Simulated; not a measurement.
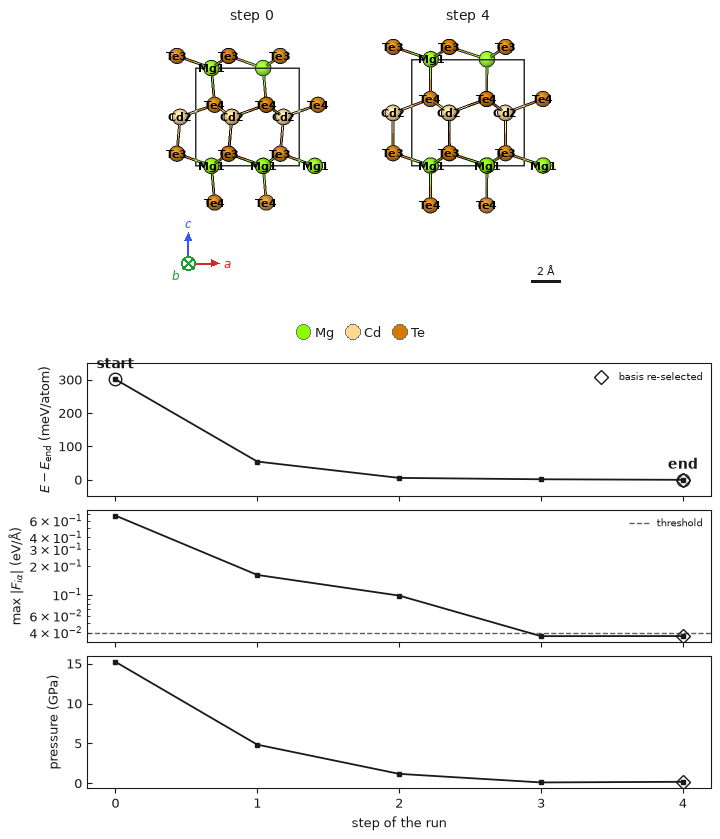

First and last geometry of a relaxation of a crystal of MgCdTe$_{2}$ (a generated structure, set up in Cm) (coarse preliminary run), with the history of the run. A ball-and-stick model of the conventional cell (2 times the calculation's cell), seen along the b axis. Lengths and directions refer to the drawn axes.

Theory: DFT PBE, scalar-relativistic, plane waves, PAW. Settings: plane-wave cutoff 420 eV; k-point mesh 6 × 6 × 4; occupations gaussian; smearing width 0.1 eV; no spin polarisation; cell and atoms relaxed; force threshold 0.04 eV/Å; at most 70 steps.

**What do the curves and the structures tell?**

It converged. The largest moves relative to the cell, 0.14 Å, are those of Te3 and Te4. Te3 goes along [3 0 −1]. Largest moves by element: Te 0.14 Å, Mg 0.13 Å, Cd 0.13 Å. The volume changes by +27.8 %, with a 7.356 → 8.005 Å (+8.8 %), b 4.302 → 4.649 Å (+8.1 %), c 6.960 → 7.564 Å (+8.7 %). Among the contacts that change: Cd2–Te4 2.604 → 2.848 Å, Cd2–Te3 2.622 → 2.863 Å, Mg1–Te3 2.604 → 2.812 Å, Mg1–Te4 2.622 → 2.828 Å. Among the angles between lasting bonds that change: Te3–Mg1–Te4 114.4° → 107.8°, Mg1–Te4–Cd2 104.5° → 110.8°, Te3–Cd2–Te4 114.4° → 110.1°. The space group stays Cm (No. 8). After 3 accepted moves (4 points after the start) the energy has fallen by 301 meV per atom. The largest force component goes from 0.68 to 0.037 eV/Å. Pressure: 15.23 GPa at the start and 0.19 GPa at the end. At 1 point the geometry stayed and the basis and grid were re-selected for the new cell (energy shift of 1.7 meV per atom at most each time).

```
step  E − E(0), meV/atom  largest force component, eV/Å  pressure, GPa  volume, Å³/atom                      note
   0                0.00                         0.6803          15.23           27.533                          
   1             -246.43                         0.1615           4.85           31.611                          
   2             -295.43                         0.0979           1.18           34.248                          
   3             -299.55                         0.0366           0.11           35.187                          
   4             -301.21                         0.0367           0.19           35.187  same geometry, new basis
```

Time and hardware: the PBE cell relaxation behind this (4 atoms in its input) took 47 s of wall time on one thread of Intel Xeon 6975P-C (Granite Rapids), with a peak memory of 0.53 GiB. Launch command: `dft run input.yaml --threads 1 --pin off --max-ram 2560MiB --backend cpu --events-out ev --progress --plain --runs-dir out`. The host was shared with other jobs. The program was a development build.
